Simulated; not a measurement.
# Run report: Si16C16, single-point calculation (part 1 of 2)

Si16C16 (slab, 32 atoms in the cell), computed with DFT, HSE06, PAW, plane waves (unnamed code).

The structure is a generated slab.

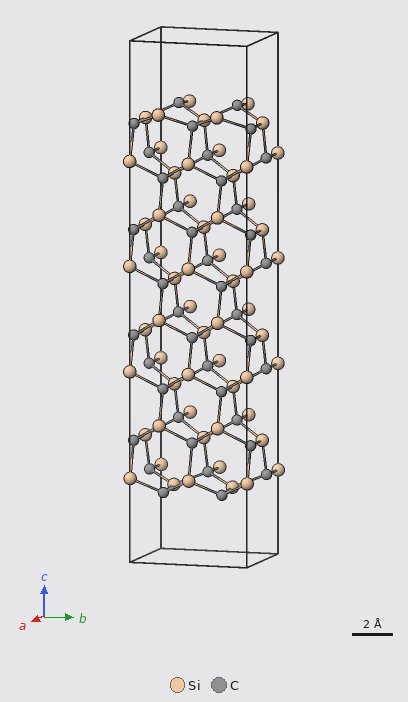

Fig. 1: The input geometry (ball-and-stick view of the 1 × 2 repeat of the cell, with the vacuum cut short, seen slightly off an axis).

### Summary

```tsv
quantity	value
outcome	converged
electrons treated	128
free energy	−14199.1628 eV
Fermi energy	5.044 eV
largest force (length of the vector)	0.289 eV/Å
hardware	8 threads of Arm Neoverse-V2, 18 GiB of memory available, shared host
wall time	2.7 min (CPU time 20 min)
peak memory	8.5 GiB
```

### Notes

Warnings of the run: the exchange-correlation potential is rough where the density is thin. The k-point mesh may be coarse for a cell of this size, so the results may not be converged.

### Input
```yaml
crystal:
  lattice:
    - [0.000000, 0.000000, 5.047570]
    - [3.076017, 0.000000, 0.000000]
    - [0.000000, 32.535333, 0.000000]
  atoms:
    - { symbol: Si, position: [0.989294, 0.999866, 0.225225] }
    - { symbol: Si, position: [0.998851, 0.499787, 0.308969] }
    - { symbol: Si, position: [0.000504, 0.999731, 0.391042] }
    - { symbol: Si, position: [0.000740, 0.499658, 0.472929] }
    - { symbol: Si, position: [0.000909, 0.999599, 0.554802] }
    - { symbol: Si, position: [0.001472, 0.499547, 0.636601] }
    - { symbol: Si, position: [0.003979, 0.999488, 0.717946] }
    - { symbol: Si, position: [0.021870, 0.499372, 0.792550] }
    - { symbol: Si, position: [0.521943, 0.499896, 0.207805] }
    - { symbol: Si, position: [0.504024, 0.999847, 0.282403] }
    - { symbol: Si, position: [0.501567, 0.499677, 0.363752] }
    - { symbol: Si, position: [0.500918, 0.999742, 0.445551] }
    - { symbol: Si, position: [0.500710, 0.499578, 0.527424] }
    - { symbol: Si, position: [0.500443, 0.999574, 0.609309] }
    - { symbol: Si, position: [0.498750, 0.499453, 0.691377] }
    - { symbol: Si, position: [0.489215, 0.999500, 0.775122] }
    - { symbol: C, position: [0.363502, 0.999877, 0.226288] }
    - { symbol: C, position: [0.375802, 0.499847, 0.308936] }
    - { symbol: C, position: [0.376593, 0.999677, 0.390888] }
    - { symbol: C, position: [0.376654, 0.499723, 0.472810] }
    - { symbol: C, position: [0.376668, 0.999544, 0.554677] }
    - { symbol: C, position: [0.376725, 0.499588, 0.636473] }
    - { symbol: C, position: [0.377473, 0.999415, 0.718360] }
    - { symbol: C, position: [0.363466, 0.499527, 0.797764] }
    - { symbol: C, position: [0.863524, 0.499862, 0.202574] }
    - { symbol: C, position: [0.877495, 0.999782, 0.281977] }
    - { symbol: C, position: [0.876824, 0.499716, 0.363860] }
    - { symbol: C, position: [0.876727, 0.999645, 0.445667] }
    - { symbol: C, position: [0.876608, 0.499566, 0.527532] }
    - { symbol: C, position: [0.876525, 0.999544, 0.609443] }
    - { symbol: C, position: [0.875723, 0.499507, 0.691401] }
    - { symbol: C, position: [0.863431, 0.999389, 0.774053] }
kpoints:
  mp_grid: { grid: [3, 4, 1] }
hamiltonian:
  xc: hse06
scf:
  occupations: { method: fermi_dirac, width: 0.01 }
output:
  forces: true
  eigenvalues: true
  populations: true
  eigenstates: { kpoints: [[0, 0, 0]], e_range: [-4.0, 4.0], localisation: true }
  write_density: true
  write_potential: true
  elf: true
  volumetric_format: npy
```

Launch command:
```bash
dft run in.yaml --threads 8 --pin off --max-ram 17100MiB --runs-dir r --events-out ev --progress --plain
```

### Output
```
Pseudopotentials: kind: paw
Functional definition: HSE06
  parameter a = 0.25
  parameter omega = 0.11/bohr
  exchange = pbe_x - a*pbe_x_sr(omega) + a*exact_x_sr(omega)
  correlation = pbe_c
Crystal: 32 atoms, lattice volume = 505.157 Å³
Basis set: ecut = 420 eV, 9831 PW (Γ), exchange–correlation on 72×48×450 points (8 copies of the dense FFT grid, shifted against one another)
Bands: 96, of which v1, the nominal top of the filled ones, is band 64 counted from 1 (63 counted from 0)
Symmetry: 1 space group operations
Space group: P1 (ITA 1), of the structure as read, at distance tolerance 8.0e-5 Å
k-points: 7 of 12 (time reversal used)
Non-local potential: Si, projectors of the file, l = 0: 2, l = 1: 2, l = 2: 2
Non-local potential: C, projectors of the file, l = 0: 2, l = 1: 2, l = 2: 1
PAW form: soft (Blöchl's): semilocal exchange-correlation on the pseudo side does not see the compensation charge
PAW frozen core: Si, regenerated for the run's functional, and the local potential with it (the file was generated under x = pbe(κ = 0.804, μ = 0.2195149727645171), c = pbe(β = 0.06672455060314922))
PAW frozen core: C, regenerated for the run's functional, and the local potential with it (the file was generated under x = pbe(κ = 0.804, μ = 0.2195149727645171), c = pbe(β = 0.06672455060314922))
PAW one-centre angular grid: Si, 110 points (default); XC on 64 Gauss nodes
PAW one-centre angular grid: C, 110 points (default); XC on 64 Gauss nodes
Initial density: superposition of atomic densities (neutral atoms: chi_scale 0, normalization atom), corrected by the library's trained network
Initial wavefunctions: pseudopotential atomic-orbital guess
Functional: x = pbe(κ = 0.804, μ = 0.2195149727645171), c = pbe(β = 0.06672455060314922), warm-up for x = pbe(κ = 0.804, μ = 0.2195149727645171) + 0.25 (exact − pbe) at short range (hse, ω = 0.20786987370883472 Å⁻¹), c = pbe(β = 0.06672455060314922); HSE06 as pw.x's `hse` composes it (authors' and Libxc's form: `xc: wpbeh`)
SCF iter   1: F=—  HF=-14189.341715 eV  |F-HF|=—  |Δ(HF+E_count)|=         —  Δρ=2.89e-3  dr2=4.92e-2  ethr=1.77e-3  ⟨swp⟩=12.9  Hψ=3954  notcnv=0
preconditioner: auto → none  [insulator: Δε(μ)=1.694 eV  Ē_g=11.543 eV  σ=0.010 eV  W_gap=1.00  n_scr=74 (ndim 8)  ℏωp=18.7 eV  f_vac=0.308  D(μ)=0.00/eV (n_scr^D=0)]
SCF iter   2: F=—  HF=-14189.344546 eV  |F-HF|=—  |Δ(HF+E_count)|=   2.83e-3  Δρ=1.57e-3  dr2=2.22e-2  ethr=3.84e-5  ⟨swp⟩=8.3  Hψ=2347  notcnv=0  defer=8
SCF iter   3: F=—  HF=-14189.344408 eV  |F-HF|=—  |Δ(HF+E_count)|=   1.38e-4  Δρ=8.99e-4  dr2=1.60e-2  ethr=1.73e-5  ⟨swp⟩=8.1  Hψ=2184  notcnv=0  defer=3
SCF iter   4: F=—  HF=-14189.342811 eV  |F-HF|=—  |Δ(HF+E_count)|=   1.60e-3  Δρ=4.86e-4  dr2=2.10e-3  ethr=1.25e-5  ⟨swp⟩=7.7  Hψ=1972  notcnv=0  defer=2
SCF iter   5: F=—  HF=-14189.342828 eV  |F-HF|=—  |Δ(HF+E_count)|=   1.62e-5  Δρ=2.33e-4  dr2=8.20e-4  ethr=1.64e-6  ⟨swp⟩=7.1  Hψ=1765  notcnv=0  defer=5
iter 6 solved again at ethr=3.23e-8 eV; its pass at ethr=6.40e-7 eV (dr2=4.14e-5 eV) is discarded
SCF iter   6: F=-14189.342818 eV  HF=-14189.342789 eV  |F-HF|=2.92e-5  |Δ(HF+E_count)|=   3.86e-5  Δρ=1.11e-4  dr2=4.05e-5  ethr=3.23e-8  ⟨swp⟩=3.6  Hψ=2731  notcnv=0  defer=1
SCF 1 stopped early in 6 iterations: F = -14189.342818 eV  dr2 = 4.05e-5
  greatest PAW one-centre occupation: 0.658 electrons in one spin orbital (limit 2), on the C atom at site 23 (counted from 0), in its partial waves of l = 0
Initial density: handed on by an earlier stage of this run
Initial wavefunctions: those handed on with the density
Functional: x = pbe(κ = 0.804, μ = 0.2195149727645171) + 0.25 (exact − pbe) at short range (hse, ω = 0.20786987370883472 Å⁻¹), c = pbe(β = 0.06672455060314922); HSE06 as pw.x's `hse` composes it (authors' and Libxc's form: `xc: wpbeh`)
Exchange kernel: α = 0.2500, screened, ω = 0.2079 Å⁻¹, Wigner–Seitz truncation, v(0) = 1020.2100 eV·Å³, q-mesh 3×4×1, nearest image of the exchange supercell L = 12.30 Å, pair-density grid 24×15×160, without the augmentation charges, whose exchange is taken in its separable form by FFT convolution over the k-point mesh (sized by the pseudopotential files, 36×24×225 at the most), smooth part of the
Frozen-core exchange: fock
SCF iter   1: F=—  HF=-14199.155847 eV  |F-HF|=—  |Δ(HF+E_count)|=         —  Δρ=4.74e-3  dr2=8.81e-2  ethr=3.17e-7  ⟨swp⟩=15.7  Hψ=4542  notcnv=0
preconditioner: auto → none  [insulator: Δε(μ)=2.587 eV  Ē_g=13.252 eV  σ=0.010 eV  W_gap=1.00  n_scr=74 (ndim 8)  ℏωp=18.7 eV  f_vac=0.309  D(μ)=0.00/eV (n_scr^D=0)]
SCF iter   2: F=—  HF=-14199.127776 eV  |F-HF|=—  |Δ(HF+E_count)|=   2.81e-2  Δρ=2.36e-3  dr2=2.90e-2  ethr=3.17e-7  ⟨swp⟩=5.9  Hψ=2730  notcnv=0  defer=9
SCF iter   3: F=—  HF=-14199.124461 eV  |F-HF|=—  |Δ(HF+E_count)|=   3.32e-3  Δρ=1.06e-3  dr2=2.84e-2  ethr=3.17e-7  ⟨swp⟩=6.9  Hψ=2733  notcnv=0  defer=8
SCF iter   4: F=—  HF=-14199.121564 eV  |F-HF|=—  |Δ(HF+E_count)|=   2.90e-3  Δρ=4.32e-4  dr2=1.31e-2  ethr=3.17e-7  ⟨swp⟩=6.4  Hψ=2572  notcnv=0  defer=4
SCF iter   5: F=—  HF=-14199.163047 eV  |F-HF|=—  |Δ(HF+E_count)|=   4.15e-2  Δρ=6.11e-4  dr2=2.54e-3  ethr=3.17e-7  ⟨swp⟩=5.7  Hψ=2765  notcnv=0  defer=9
SCF iter   6: F=—  HF=-14199.162426 eV  |F-HF|=—  |Δ(HF+E_count)|=   6.21e-4  Δρ=1.98e-4  dr2=2.63e-4  ethr=3.17e-7  ⟨swp⟩=4.3  Hψ=1626  notcnv=0  defer=1
SCF iter   7: F=—  HF=-14199.163229 eV  |F-HF|=—  |Δ(HF+E_count)|=   8.02e-4  Δρ=1.37e-4  dr2=2.54e-4  ethr=1.26e-7  ⟨swp⟩=5.9  Hψ=1965  notcnv=0  defer=1
SCF iter   8: F=—  HF=-14199.163180 eV  |F-HF|=—  |Δ(HF+E_count)|=   4.90e-5  Δρ=2.61e-5  dr2=1.95e-5  ethr=1.26e-7  ⟨swp⟩=3.9  Hψ=1227  notcnv=0  defer=3
SCF iter   9: F=-14199.163174 eV  HF=-14199.163178 eV  |F-HF|=3.80e-6  |Δ(HF+E_count)|=   1.89e-6  Δρ=1.52e-5  dr2=7.87e-6  ethr=1.12e-8  ⟨swp⟩=3.6  Hψ=1318  notcnv=0
SCF 2 stopped early in 9 iterations: F = -14199.163174 eV  dr2 = 7.87e-6
  Residual-converged pass: ⟨swp⟩=4.4  Hψ=1971  notcnv=0  max |occ|·‖R‖ = 6.6e-6 eV (tolerance 6.7e-6 eV)  dr2=7.96e-6  dr2_onsite=3.71e-8  max |Δocc| = 0.0e0
  greatest PAW one-centre occupation: 0.659 electrons in one spin orbital (limit 2), on the C atom at site 23 (counted from 0), in its partial waves of l = 0
hybrid outer 1: dexx = +4.671e-2 eV, tail = 4.34e-5 eV
SCF iter   1: F=—  HF=-14199.162848 eV  |F-HF|=—  |Δ(HF+E_count)|=         —  Δρ=2.90e-5  dr2=5.18e-6  ethr=1.70e-7  ⟨swp⟩=10.9  Hψ=2040  notcnv=0
preconditioner: auto → none  [insulator: Δε(μ)=2.554 eV  Ē_g=13.250 eV  σ=0.010 eV  W_gap=1.00  n_scr=74 (ndim 8)  ℏωp=18.7 eV  f_vac=0.309  D(μ)=0.00/eV (n_scr^D=0)]
SCF iter   2: F=—  HF=-14199.162847 eV  |F-HF|=—  |Δ(HF+E_count)|=   1.26e-6  Δρ=6.98e-6  dr2=1.78e-7  ethr=3.82e-9  ⟨swp⟩=3.0  Hψ=1348  notcnv=0
SCF iter   3: F=—  HF=-14199.162847 eV  |F-HF|=—  |Δ(HF+E_count)|=   4.69e-7  Δρ=4.19e-6  dr2=2.03e-7  ethr=1.05e-10  ⟨swp⟩=6.4  Hψ=2002  notcnv=0  defer=18
SCF iter   4: F=—  HF=-14199.162847 eV  |F-HF|=—  |Δ(HF+E_count)|=   1.67e-8  Δρ=1.80e-6  dr2=8.86e-8  ethr=1.05e-10  ⟨swp⟩=4.4  Hψ=1397  notcnv=0  defer=5
SCF iter   5: F=-14199.162847 eV  HF=-14199.162847 eV  |F-HF|=2.43e-9  |Δ(HF+E_count)|=   1.83e-8  Δρ=8.70e-7  dr2=5.12e-9  ethr=6.73e-11  ⟨swp⟩=3.4  Hψ=1250  notcnv=0  defer=3
SCF 3 converged in 5 iterations: F = -14199.162847 eV  dr2 = 5.12e-9
  Residual-converged pass: ⟨swp⟩=4.0  Hψ=1498  notcnv=0  max |occ|·‖R‖ = 1.8e-6 eV (tolerance 1.8e-6 eV)  dr2=5.00e-9  dr2_onsite=6.70e-11  max |Δocc| = 0.0e0
```

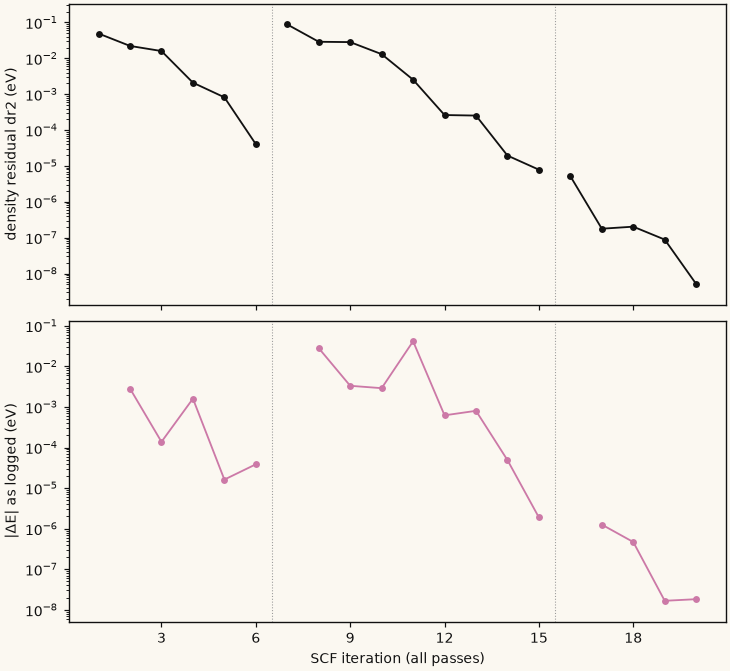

Fig. 2: Convergence of the self-consistent field: density residual dr2 and size of the energy change against the SCF iteration. The run starts with a semilocal functional; after that each stretch between dotted lines is one SCF of the hybrid functional between two exact rebuilds of the exchange operator by the outer loop. Early passes are stopped at a loose threshold. The passes take 6, 9 and 5 iterations.

```
hybrid outer 2: dexx = +6.391e-7 eV, tail = 1.94e-8 eV, Δε = 1.19e-3 eV (about 2.69e-5 eV left of the loop's levels), ΔF = 3.04e-3 eV/Å (tail 3.76e-4)
NSCF: frozen V_eff on 1 k-points
hybrid SCF converged: 2 outer / 14 inner (+6 warm-up), last move |dexx| = 6.39e-7 eV, tail = 1.94e-8 eV
Stability not checked: this state was not tested for a lower state beside it, because the functional holds exact exchange (a hybrid, or Hartree-Fock), whose exchange loop this test does not read (fock_operator; see scf.lower_state_search)
Free energy (F): -14199.162847 eV
Harris-Foulkes:  -14199.162847 eV  (|F-HF|=2.43e-9)
Internal energy: -14199.162847 eV  (E = F + TS)
E sigma→0 (E₀):  -14199.162847 eV
Fermi energy:    5.043591 eV
```
